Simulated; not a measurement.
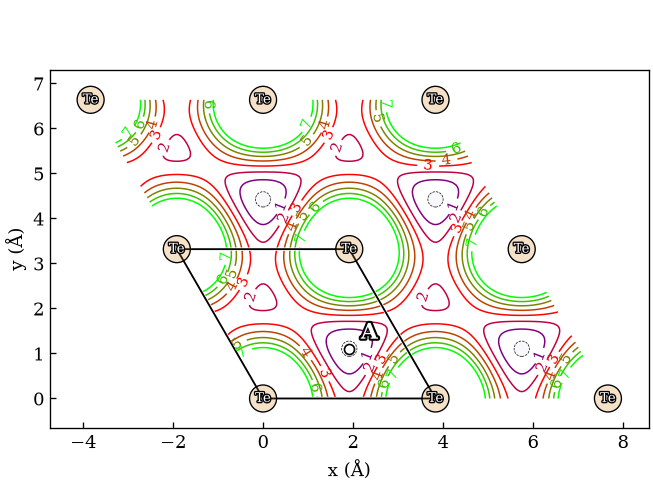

CO on a two-dimensional sheet of Te₂Pt of the 1H type (12 atoms of substrate and one adsorbate in a 2 × 2 cell). 
- CO (O end down) is moved over the surface cell at a fixed height above a rigid substrate; the origin of the map has the adsorbate above Te5; the height is held at 3.70 Å.
- Places are given modulo a cell vector. The map is drawn in real space over the plane of the surface.
- Grid: 6 × 6 points; 10 points were computed and 26 follow by symmetry.
- Places are given in fractions of the 1 × 1 surface cell.
- Energies are in meV, from the lowest grid point.
- At a fixed height the lowest place need not be the adsorption site.
- The calculation used DFT PBE+D3(BJ), scalar-relativistic, plane waves, PAW. Settings: cutoff 420 eV, k-mesh 6×6×1, gaussian smearing 0.1 eV, no spin polarisation.

Drawn: contour lines labelled in meV (none above 7), labelled circles for the atoms of the top layer and small ones for the second layer, the outline of one cell of the 2 × 2 shown, the point A. Between grid points the surface is interpolated.

Find the lowest pass out of the well at A.

The easiest path leads from the well at a threefold hollow over a second-layer Pt atom, (4/6, 2/6) of the cell vectors to the well at a threefold hollow, (2/6, 4/6) of the cell vectors, about 1.8 meV higher. Its highest point lies about 2.4 meV above the bottom of the first well on the interpolated surface, at about (0.08, 0.54) of the cell vectors. Seen from the upper well the barrier is about 0.66 meV. This is the barrier on the constrained surface; relaxing the other coordinates would change it.

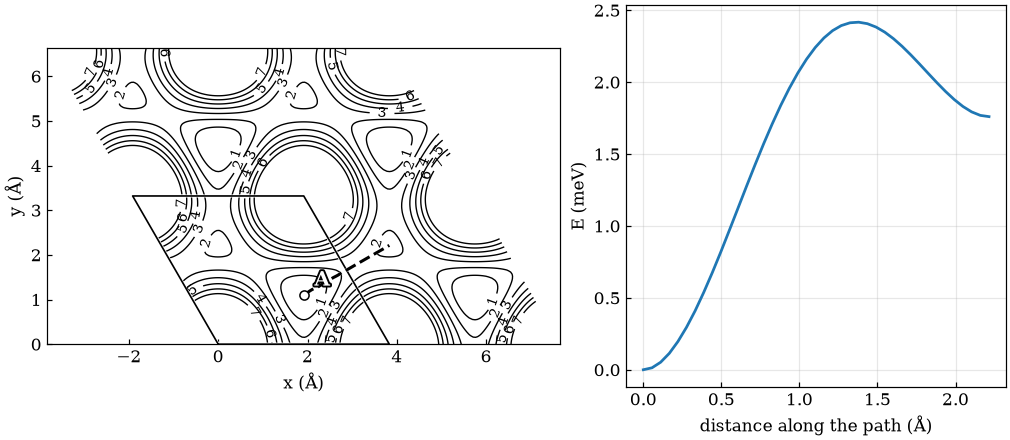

The picture shows contour lines labelled in meV (none above 7), a line along the lowest path, the outline of one cell of the 2 × 2 shown, the energy along the path at the right. Between grid points the surface is interpolated.

PAW datasets: the set soft_1.

Run time: a run of the calculation behind this (14 atoms in its input) needed 22 min of wall time on 2 threads of Arm Neoverse V1. The command was `dft run input.yaml --threads 2 --pin off --max-ram 6144MiB --backend cpu --events-out ev --progress --plain --runs-dir out`. The host was shared with other jobs. The program was a development build.
